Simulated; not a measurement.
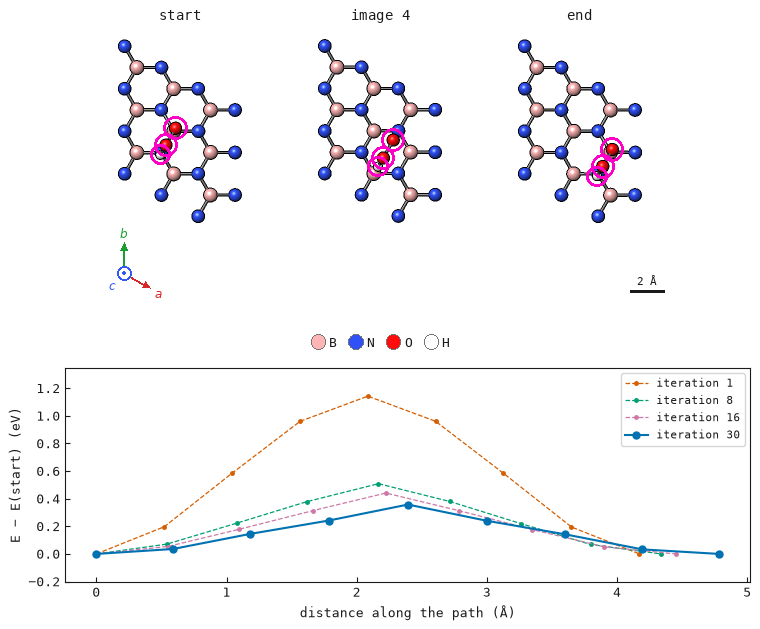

A search for the minimum-energy path of OOH on hBN monolayer (21 atoms in the cell) by the nudged elastic band. Images are numbered from 0 (start) to 8 (end). The plot follows the band through its iterations. Style: ball-and-stick. Shown: the simulation cell, with the vacuum cut short (origin moved), along the c axis. The atoms that move most are ringed. Bonds to atoms that aren't drawn are left out.

The calculation used DFT LDA, scalar-relativistic, plane waves, PAW. Settings: plane-wave cutoff 420 eV; k-point mesh 2 × 2 × 1; Gaussian smearing 0.05 eV; spin collinear; 7 movable images; climbing image; force threshold 0.05 eV/Å; iteration limit 30; optimiser FIRE; starting path by image-dependent pair potential.

### Did the band converge, and can the barrier be trusted?

The result isn't final. The band hadn't converged when the run stopped after 30 iterations. The barrier read from it is provisional: over the last two iterations the highest image moved from 0.38 eV to 0.36 eV. The first iteration put the highest image at 1.14 eV. The two ends have the same energy, and the highest point, image 4, lies 0.36 eV above the start.

Limits of the set-up: the periodic images lie only 7.5 Å apart, so the values are limited by the cell's size.

Time and hardware: the LDA path search behind this (21 atoms in its input) lasted 39 min of wall time on 2 threads of Arm Neoverse V1, with a peak memory of 2.3 GiB. Command: `dft run input.yaml --threads 2 --pin off --max-ram 5120MiB --backend cpu --events-out ev --progress --plain --runs-dir out`. The host was shared, so the time is rough. The program was a development build.
